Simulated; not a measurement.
# Hf chain started as a dimerised line: one chain at several levels of theory, part 2 of 4

How many channels does the Hf chain started as a dimerised line carry, and how sure is the answer?

DFT PBE, plane waves, PAW; relaxation of a chain's period (the session's first sound run).

So far. Step 2 (The relaxed wire, level PBE, cutoff 420 eV): The cell's length comes to 5.310 Å with no moment. That is -20 % against the start, more than a small adjustment.

### 3. The perfect wire, level PBE, cutoff 420 eV

This step: DFT PBE, plane waves, PAW; channels and complex bands of a perfect chain.

At the relaxed period the Bloch states of the perfect chain are found at each energy: those that move forward count the open channels, and those that decay describe how a disturbance dies away inside the wire itself. An energy step of 0.035 eV is under the 0.039 eV that the program asks for its thermal average at 300 K.

The input, input.yaml:

```yaml
crystal:
  lattice:
    - [7.5, 0.0, 0.0]
    - [0.0, 7.5, 0.0]
    - [0.0, 0.0, 5.3101264388]
  atoms:
    - { symbol: Hf, position: [0.5, 0.5, 0.000308327] }
    - { symbol: Hf, position: [0.5, 0.5, 0.449691673] }
kpoints:
  mp_grid: { grid: [1, 1, 16] }
  band_path: { path: ["Γ", Z], npoints: 60 }
scf:
  occupations: { method: fermi_dirac, width: 0.05 }
hamiltonian:
  xc: pbe
output:
  transmission:
    e_range: [-2, 2]
    de: 0.035
    kmesh: [1, 1]
    reduced_basis: true
    leads: [[0, 0]]
  dos: { projected: true, e_range: [-6, 4] }
  write_potential: true
  write_density: true
  volumetric_format: npy
  elf: true
```

Launch:

```sh
> dft run input.yaml --threads 4 --pin off --max-ram 8192MiB --backend cpu --events-out ev --progress --plain --runs-dir out
```

Numbers of over 12 decimals in the logs are rounded to 6 here.

Log:

```text
[...]
Crystal: 2 atoms, lattice volume = 298.695 Å³
Basis set: ecut = 420 eV, 5913 PW (Γ)
Bands: 32, of which v1, the nominal top of the filled ones, is band 26 counted from 1 (25 counted from 0)
Symmetry: 16 space group operations
[...]
k-points: 9 of 16
[...]
SCF iter   1: F=—  HF=-31434.483662 eV  |F-HF|=—  |Δ(HF+E_count)|=         —  Δρ=6.74e-3  dr2=1.54e-1  ethr=1.77e-3  ⟨swp⟩=6.8  Hψ=1065  notcnv=0
[...]
SCF iter   8: F=-31434.470361 eV  HF=-31434.470361 eV  |F-HF|=2.04e-8  |Δ(HF+E_count)|=   7.47e-7  Δρ=2.08e-6  dr2=1.19e-8  ethr=1.92e-10  ⟨swp⟩=5.1  Hψ=954  notcnv=0
SCF 1 converged in 8 iterations: F = -31434.470361 eV  dr2 = 1.19e-8
[...]
NSCF: frozen V_eff on 61 k-points
transmission: 7 of 42 steps passed
transmission: 14 of 42 steps passed
[...]
transmission: 42 of 42 steps passed
WARN: The output density's exchange-correlation potential varies sharply where the density is thin. Do not read a vacuum level from v_tot or v_xc, or from such a field of the output density. On a cell that repeats whose density bears no net charge and no dipole along the vacuum's axis use v_es (v_loc + v_h of the components); under efield.dipole_correction with no amplitude use v_es + v_field, which holds any externa [...]
Second SCF, for the conductance: iteration 1, dr2 1.870e-4 eV
Second SCF, for the conductance: iteration 2, dr2 2.687e-5 eV
Second SCF, for the conductance: iteration 3, dr2 4.438e-6 eV
Second SCF, for the conductance: iteration 4, dr2 3.261e-7 eV
Second SCF, for the conductance: iteration 5, dr2 5.185e-8 eV
transmission: 7 of 42 steps passed
transmission: 14 of 42 steps passed
[...]
transmission: 42 of 42 steps passed
SCF converged after 8 iterations
Free energy (F): -31434.470361 eV
[...]
Internal energy: -31434.460432 eV  (E = F + TS)
E sigma→0 (E₀):  -31434.465396 eV
Entropy (-TS):   -0.009929 eV (-4.965 meV/atom)
Fermi energy:    0.288425 eV
[...]
--- Band table (eV; the first three rows and the last of 9) ---
  k-point 0: bands = [... 22 lower, -3.2671, -0.9014, -0.9014, -0.5468, 0.4397, 0.5625, 1.5752, 1.5752, ... 2 higher]
  k-point 1: bands = [... 22 lower, -3.2193, -0.8756, -0.8756, -0.5141, 0.4535, 0.5755, 1.5724, 1.5724, ... 2 higher]
  k-point 2: bands = [... 22 lower, -3.0792, -0.7990, -0.7990, -0.4173, 0.4942, 0.6140, 1.5575, 1.5616, ... 2 higher]
  k-point 8: bands = [... 22 lower, -1.1696, -1.0130, 0.1503, 0.1503, 1.0144, 1.0884, 1.0884, 1.0932, ... 2 higher]
--- Transmission ---
  basis      : 497 plane waves across, 7 finite elements along
  points     : 1, standing for a mesh of 1 x 1
  filling    : by a second SCF (5 iterations) under fermi_dirac of width 0.025852 eV on a mesh of 1 x 1 x 37, whose Fermi level is 0.297613 eV
  energies   : 115 from -2.000000 to 1.990000 eV about the Fermi level, 0.035000 eV apart; the leads are filled to 0.000000 eV, and channels, transmission and decay are at -0.005000 eV
  crystal 0  : Hf2, at the sites [0, 0], period 5.3101 Å: whole cells are its period
    offset         : up to 0.0000 Å between an atom of the period and one for which it stands
    filled         : 0.1 meV over the level at which it is neutral
    channels       : 0.000000e0 a spin
    conductance    : 1.6884e12 S/m² at 300 K; may be off by some 0.4 % by where its bands' edges are placed, 0.1 % from the distance to neutral
    slowest decay  : 0.0821 /Å at (0.0000, 0.0000)
```

Wall time 60 s (4 threads of Arm Neoverse V1, shared host); peak memory 0.66 GiB.

In the SCF lines HF is the Harris–Foulkes energy and dr2 the Hartree energy of the density residual, in eV; the loop may stop once dr2 is under the threshold and the program's other checks hold. Hψ counts applications of the Hamiltonian.

This step gave:

```
energy at zero smearing                                         : -31434.4654 eV
channels at the energy nearest the Fermi level, one spin        : 0
conductance of the lead as this run defines it                  : 0.01226 G₀
slowest decay in the lead at the energy nearest the Fermi level : 0.0821 Å⁻¹
band gap                                                        : 0.2894 eV
```

Open channels of the lead, one spin against energy, zero at the Fermi level:

```
energy (eV)  open channels of the lead, one spin
     -2.000                                    1
     -1.790                                    1
     -1.615                                    1
     -1.405                                    0
     -1.195                                    1
     -0.985                                    3
     -0.810                                    4
     -0.600                                    4
     -0.390                                    4
     -0.215                                    2
     -0.005                                    0
      0.205                                    1
      0.415                                    2
      0.590                                    4
      0.800                                    4
      1.010                                    4
      1.185                                    4
      1.395                                    2
      1.605                                    4
      1.815                                    2
```

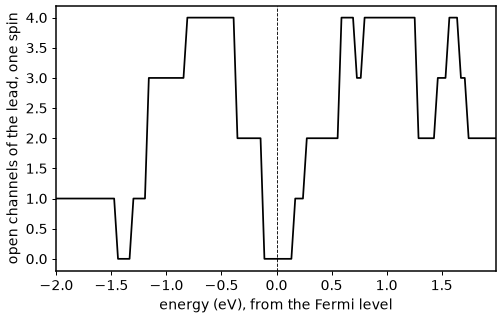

Open channels of the lead, one spin, plotted against energy.

The slowest values at each energy, most degenerate partners merged, listed up to 1.5 1/Å. The Im kz of the slowest decaying states by energy, zero at the Fermi level:

```
energy (eV)  decay 1 (Å⁻¹)  decay 2 (Å⁻¹)  decay 3 (Å⁻¹)  decay 4 (Å⁻¹)
     -2.000          0.397          0.452          0.847          0.883
     -1.510          0.254          0.337          0.753          0.791
     -0.985          0.156          0.632          0.675          0.959
     -0.495          0.485          0.537          0.881           1.00
     -0.005         0.0821         0.0859          0.242          0.330
      0.485         0.0432          0.119          0.682          0.860
      1.010          0.133          0.135          0.511          0.773
      1.500         0.0628          0.313          0.683          0.957
```

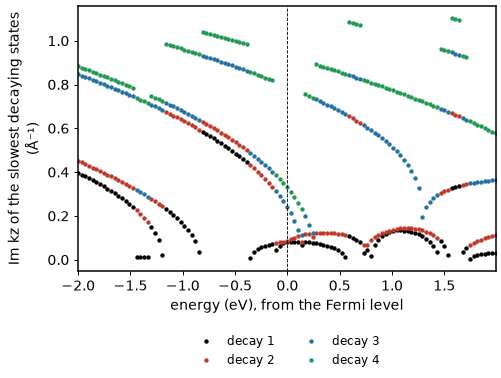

Im kz of the slowest decaying states against energy.

Electronic bands along the path, in eV, zero at the Fermi level:

```
point  band 23  band 24  band 25  band 26  band 27  band 28  band 29  band 30
    Γ    -3.56    -1.19    -1.19    -0.84     0.15     0.27     1.29     1.29
    Z    -1.46    -1.30    -0.14    -0.14     0.73     0.80     0.80     0.80
```

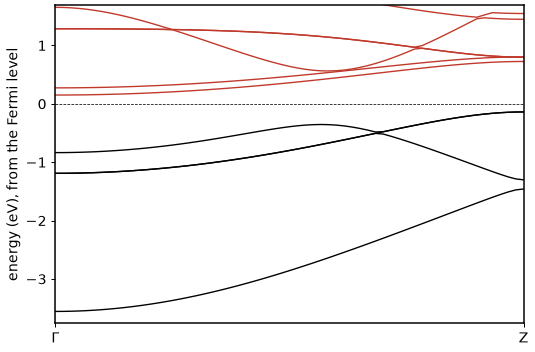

Electronic bands along the path; lines of filled and empty bands in two colours.

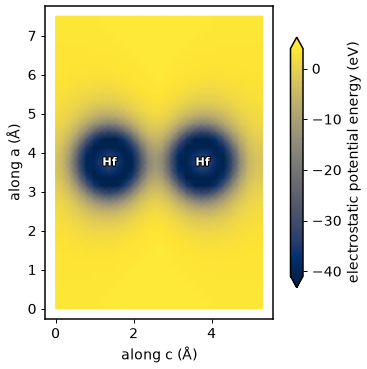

Electrostatic potential energy in the ca plane at fractional y = 0.500, with atoms of Hf within 0.2 Å of it. With pseudopotentials it is smooth inside the atoms' cores, unlike the true potential. The map starts off the cell's origin, so that atoms lie inside it.

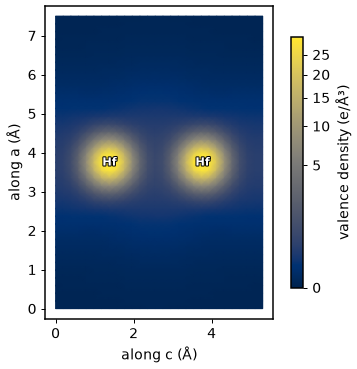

Valence density in the ca plane at fractional y = 0.500, with atoms of Hf within 0.2 Å of it. It is the smooth field of the valence electrons, not physical close to the nuclei. The map starts off the cell's origin, so that atoms lie inside it. The colour scale is stretched toward low values.

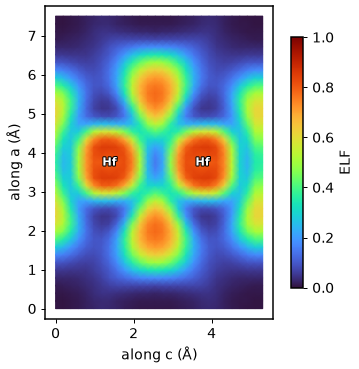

ELF in the ca plane at fractional y = 0.500, with atoms of Hf within 0.2 Å of it. It is the smooth field of the valence electrons, not physical close to the nuclei. The map starts off the cell's origin, so that atoms lie inside it.

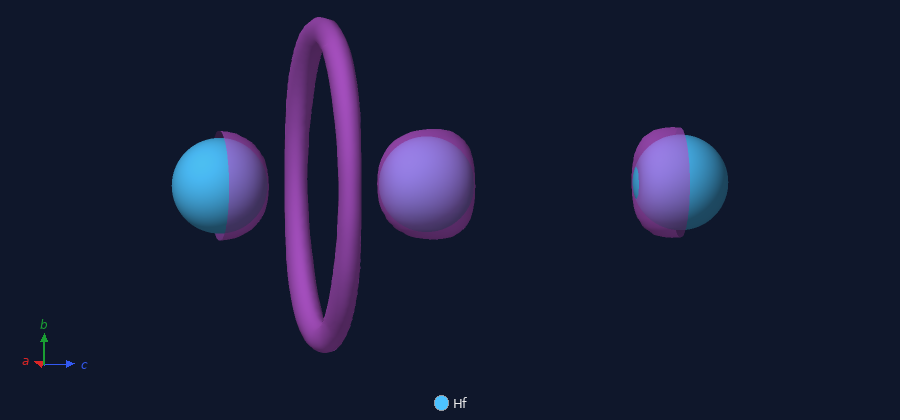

Surface of ELF = 0.77.

By hand: the program gives 1.6884 × 10^12 S/m² over the cell's cross-section of 56.25 Å² = 5.625 × 10^-19 m², so one cell conducts 9.497 × 10^-7 S. Divided by G0 = 2e²/h = 7.748 × 10^-5 S this is 0.0123 G0, a resistance of 1053 kΩ.

At the computed energy nearest the Fermi level there are 0 channels a spin, and the thermal average gives 0.0123 G₀; the gap is 0.29 eV.

### 4. Relaxing the period, cutoff 500 eV

This step: DFT r2SCAN, plane waves, PAW; relaxation of a chain's period.

The relaxation is repeated under another functional. r2SCAN also reads the kinetic-energy density; it often gives larger moments and wider gaps than PBE, at a higher cost. Against the first PBE run of this kind, the cutoff is 500 eV against 420.

The input, input.yaml:

```yaml
crystal:
  lattice:
    - [7.5, 0.0, 0.0]
    - [0.0, 7.5, 0.0]
    - [0.0, 0.0, 6.65]
  atoms:
    - { symbol: Hf, position: [0.5, 0.5, 0.0], spin: 1.0 }
    - { symbol: Hf, position: [0.5, 0.5, 0.45], spin: 1.0 }
magnetization:
  spin_polarized: true
kpoints:
  mp_grid: { grid: [1, 1, 13] }
scf:
  occupations: { method: fermi_dirac, width: 0.05 }
hamiltonian:
  xc: r2scan
relax:
  cell: { fix: [a, b, alpha, beta, gamma] }
  max_steps: 60
```

Log:

```text
[...]
Crystal: 2 atoms, lattice volume = 374.062 Å³
Basis set: ecut = 500 eV, 9473 PW (Γ), exchange–correlation on 240×240×200 points (64 copies of the dense FFT grid, shifted against one another)
Bands: 33, of which v1, the nominal top of the filled ones, is band 26 counted from 1 (25 counted from 0)
Symmetry: 16 space group operations
[...]
0.000000      -0.392683       0.000000
        0.000000       0.000000       0.013645
  P = ⅓ Tr σ = -0.2572 GPa (-2.572 kbar)
--- Relaxed structure (9 steps of the walk, 9 accepted, 1 SCFs on fresh bases) ---
[...]
cell:  # Å, volume = 298.5938 Å³
    - [7.5, 0.0, 0.0]
    - [0.0, 7.5, 0.0]
    - [0.0, 0.0, 5.308334]
  atoms:
    - { symbol: Hf, position: [0.5, 0.5, 0.00463317] }
    - { symbol: Hf, position: [0.5, 0.5, 0.445367] }
[key lines of the parts left out:]
SCF converged after 8 iterations
Magnetization: 0.0000 μB (26.0000 up, 26.0000 down)
Free energy (F): -31457.427670 eV
Fermi energy:    0.207733 eV
```

It took 2.4 min on 4 threads; peak memory 1.5 GiB.

Relaxation path:

```
step  energy less that of the first step (eV)  largest force component (eV/Å)  pressure (GPa)  volume (Å³)
   1                                   0.0000                          1.0948           -1.11       374.06
   2                                  -0.2318                          0.3091           -0.64       359.50
   3                                  -0.3167                          0.6280           -0.97       344.46
   4                                  -0.9185                          1.4638           -1.57       326.22
   5                                  -1.2158                          1.4739           -0.17       308.00
   6                                  -1.2491                          0.7191            0.05       289.97
   7                                  -1.3023                          0.3013           -0.50       301.77
   8                                  -1.3096                          0.0457           -0.32       299.58
   9                                  -1.3101                          0.0013           -0.26       298.59
 10*                                  -1.3093                          0.0031           -0.26       298.59
```

Relaxation steps marked * repeat the geometry before them on a plane-wave basis chosen anew for their cell, so energy and pressure can jump there.

The run keeps the 16 symmetry operations that it works with, so distortions that break them were not tested.

```
cell as run  before  after   change
      c (Å)   6.650  5.308  -20.2 %
```

The atoms that moved most (Å, along periodic axes as changes of fractional coordinates times the final cell, across vacuum about the mean position):

```
atom     dx     dy      dz  length
 Hf1  0.000  0.000   0.025   0.025
 Hf2  0.000  0.000  -0.025   0.025
```

Final coordinates:

```cif
data_structure
_symmetry_space_group_name_H-M 'P 1'
_symmetry_Int_Tables_number 1
_cell_length_a 7.5000
_cell_length_b 7.5000
_cell_length_c 5.3083
_cell_angle_alpha 90.000
_cell_angle_beta 90.000
_cell_angle_gamma 90.000
_cell_volume 298.59
loop_
_atom_site_label
_atom_site_type_symbol
_atom_site_fract_x
_atom_site_fract_y
_atom_site_fract_z
_atom_site_occupancy
Hf1 Hf 0.50000 0.50000 0.00463 1
Hf2 Hf 0.50000 0.50000 0.44537 1
```

The cell's length comes to 5.308 Å, -0.0 % against the first run, with no moment. That is -20 % against the start, more than a small adjustment.

The cell shrank by 20.2 % in its periodic edges. From the first step to the last the energy fell by 1.309 eV, across changes of basis, and the largest move was 0.025 Å (Hf1 and 1 other atom alike).

### 5. The perfect wire, level r2SCAN, cutoff 500 eV

This step: DFT r2SCAN, plane waves, PAW; channels and complex bands of a perfect chain.

The channels are counted again under r2SCAN, at the period that it gave. Its window is narrower, to save time.

The input, input.yaml:

```yaml
crystal:
  lattice:
    - [7.5, 0.0, 0.0]
    - [0.0, 7.5, 0.0]
    - [0.0, 0.0, 5.3083343526]
  atoms:
    - { symbol: Hf, position: [0.5, 0.5, 0.00463317] }
    - { symbol: Hf, position: [0.5, 0.5, 0.44536683] }
kpoints:
  mp_grid: { grid: [1, 1, 16] }
  band_path: { path: ["Γ", Z], npoints: 60 }
scf:
  occupations: { method: fermi_dirac, width: 0.05 }
hamiltonian:
  xc: r2scan
output:
  transmission:
    e_range: [-0.7, 0.7]
    de: 0.035
    kmesh: [1, 1]
    reduced_basis: true
    leads: [[0, 0]]
  dos: { projected: true, e_range: [-6, 4] }
```

Log:

```text
[...]
Crystal: 2 atoms, lattice volume = 298.594 Å³
Basis set: ecut = 500 eV, 7595 PW (Γ), exchange–correlation on 240×240×160 points (64 copies of the dense FFT grid, shifted against one another)
Bands: 32, of which v1, the nominal top of the filled ones, is band 26 counted from 1 (25 counted from 0)
Symmetry: 16 space group operations
[...]
k-points: 9 of 16
[...]
--- Transmission ---
  basis      : 593 plane waves across, 8 finite elements along
  points     : 1, standing for a mesh of 1 x 1
[...]
crystal 0  : Hf2, at the sites [0, 0], period 5.3083 Å: whole cells are its period
[...]
filled         : 0.1 meV under the level at which it is neutral
    channels       : 0.000000e0 a spin
[...]
slowest decay  : 0.0958 /Å at (0.0000, 0.0000)
[key lines of the parts left out:]
SCF converged after 8 iterations
Free energy (F): -31457.427708 eV
Fermi energy:    0.207753 eV
```

Run time: 89 s. Hardware: 4 threads; peak memory 1.2 GiB.

Table of open channels of the lead, one spin by energy, zero at the Fermi level:

```
energy (eV)  open channels of the lead, one spin
     -0.700                                    4
     -0.595                                    4
     -0.490                                    4
     -0.385                                    4
     -0.315                                    2
     -0.210                                    0
     -0.105                                    0
      0.000                                    0
      0.105                                    0
      0.210                                    0
      0.315                                    0
      0.385                                    1
      0.490                                    2
      0.595                                    2
      0.700                                    2
```

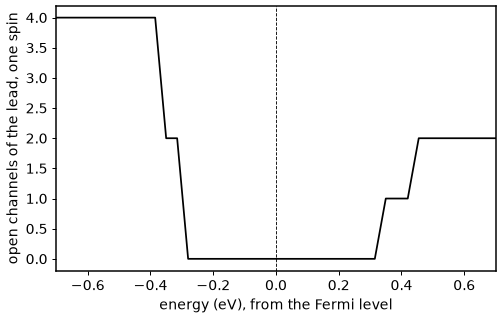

Open channels of the lead, one spin against energy.

At the computed energy nearest the Fermi level there are 0 channels a spin, and the thermal average gives 1.9e-5 G₀; the gap is 0.63 eV.

### 6. Relaxing the period

This step: DFT RPBE, plane waves, PAW; relaxation of a chain's period.

The relaxation is repeated under another functional. RPBE strengthens the exchange enhancement and tends to longer, weaker bonds than PBE.

The input, input.yaml:

```yaml
crystal:
  lattice:
    - [7.5, 0.0, 0.0]
    - [0.0, 7.5, 0.0]
    - [0.0, 0.0, 6.65]
  atoms:
    - { symbol: Hf, position: [0.5, 0.5, 0.0], spin: 1.0 }
    - { symbol: Hf, position: [0.5, 0.5, 0.45], spin: 1.0 }
magnetization:
  spin_polarized: true
kpoints:
  mp_grid: { grid: [1, 1, 13] }
scf:
  occupations: { method: fermi_dirac, width: 0.05 }
hamiltonian:
  xc: rpbe
relax:
  cell: { fix: [a, b, alpha, beta, gamma] }
  max_steps: 60
```

Log:

```text
[...]
Crystal: 2 atoms, lattice volume = 374.062 Å³
Basis set: ecut = 420 eV, 7343 PW (Γ), exchange–correlation on 108×108×90 points (8 copies of the dense FFT grid, shifted against one another)
Bands: 33, of which v1, the nominal top of the filled ones, is band 26 counted from 1 (25 counted from 0)
Symmetry: 16 space group operations
[...]
0.000000      -0.310149       0.000000
        0.000000       0.000000       0.000476
  P = ⅓ Tr σ = -0.2066 GPa (-2.066 kbar)
--- Relaxed structure (9 steps of the walk, 8 accepted, 1 SCFs on fresh bases) ---
[...]
cell:  # Å, volume = 302.6838 Å³
    - [7.5, 0.0, 0.0]
    - [0.0, 7.5, 0.0]
    - [0.0, 0.0, 5.381045]
  atoms:
    - { symbol: Hf, position: [0.5, 0.5, 0.00213533] }
    - { symbol: Hf, position: [0.5, 0.5, 0.447865] }
[key lines of the parts left out:]
SCF converged after 8 iterations
Magnetization: 0.0000 μB (26.0000 up, 26.0000 down)
Free energy (F): -31459.788380 eV
Fermi energy:    0.360875 eV
```

Elapsed: 89 s, on 4 threads; peak memory 0.95 GiB.

Step by step:

```
step  energy less that of the first step (eV)  largest force component (eV/Å)  pressure (GPa)  volume (Å³)
   1                                   0.0000                          1.1807           -1.02       374.06
   2                                  -0.2578                          0.5172           -0.60       360.38
   3                                  -0.5373                          1.2961           -1.46       345.42
   4                                  -0.8590                          1.4953           -0.34       326.94
   5                                  -1.0966                          0.1490           -0.50       308.82
   6                                  -1.0581                          0.2123            0.44       292.37
   7                                  -1.1122                          0.0610           -0.23       303.71
   8                                  -1.1128                          0.0220           -0.21       302.83
   9                                  -1.1128                          0.0005           -0.21       302.68
 10*                                  -1.1107                          0.0038           -0.21       302.68
```

Relaxation steps marked * repeat the geometry before them on a plane-wave basis chosen anew for their cell, so energy and pressure can jump there. Relaxation step 6 was tried and not accepted.

The run keeps the 16 symmetry operations that it works with, so distortions that break them were not tested.

```
cell as run  before  after   change
      c (Å)   6.650  5.381  -19.1 %
```

The atoms that moved most (Å, along periodic axes as changes of fractional coordinates times the final cell, across vacuum about the mean position):

```
atom     dx     dy      dz  length
 Hf1  0.000  0.000   0.011   0.011
 Hf2  0.000  0.000  -0.011   0.011
```

The relaxed structure:

```cif
data_structure
_symmetry_space_group_name_H-M 'P 1'
_symmetry_Int_Tables_number 1
_cell_length_a 7.5000
_cell_length_b 7.5000
_cell_length_c 5.3810
_cell_angle_alpha 90.000
_cell_angle_beta 90.000
_cell_angle_gamma 90.000
_cell_volume 302.68
loop_
_atom_site_label
_atom_site_type_symbol
_atom_site_fract_x
_atom_site_fract_y
_atom_site_fract_z
_atom_site_occupancy
Hf1 Hf 0.50000 0.50000 0.00214 1
Hf2 Hf 0.50000 0.50000 0.44786 1
```

The cell's length comes to 5.381 Å, +1.3 % against the first run, with no moment. That is -19 % against the start, more than a small adjustment.

The cell shrank by 19.1 % in its periodic edges. First to last step the energy falls by 1.111 eV, across changes of basis; the largest move, 0.011 Å, is that of Hf1 and 1 other atom alike.

(Part 2 of 4 ends here.)

[Logs are printed without paths, hosts, clocks, repeated set-up lines and the standing remarks that a program may print on its own settings, such as how far it seeks lower states.]

[Hosts, paths, dates, database ids (printed as entryN), source tags and the programs' standing remarks are cut or masked in the printed files.]
